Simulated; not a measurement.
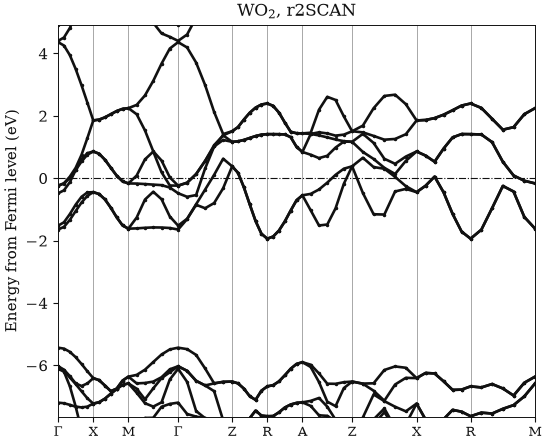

Band structure. Energies are counted from the Fermi level. The path runs straight from each named point to the next. The path has few k points, so lines between them are rough.

**What lattice type does the k path imply?**

A primitive tetragonal lattice: the path Γ–X–M–Γ–Z–R–A–Z–X–R–M runs through the special points of its Brillouin zone.

The material is WO₂, space group P4_2/mnm, 6 atoms in the cell, a structure borrowed from another compound; a = 4.33 Å, b = 4.33 Å, c = 2.81 Å, α = 90.00°, β = 90.00°, γ = 90.00°.

Level of theory: DFT with r2SCAN, PAW plane waves, no spin polarisation, 8×8×12 k mesh.

**Is there a gap at the Fermi level?**

A metal: bands cross the Fermi level along this path.

**Which levels at R lie nearest to the Fermi level?**

At R the nearest levels lie 1.94 eV below and 1.41 eV above the Fermi level.

The structure was built from a prototype or by substitution, so it need not be a known phase. The atoms aren't at rest in this cell (largest force 4.9 eV/Å), so the relaxed material can differ. The cell is at 131 GPa in this functional. Spin-orbit coupling is left out, which matters for W.

The run behind this (6 atoms in its input) took 86 s (wall time) on one thread (processor not recorded). The program was a development build.
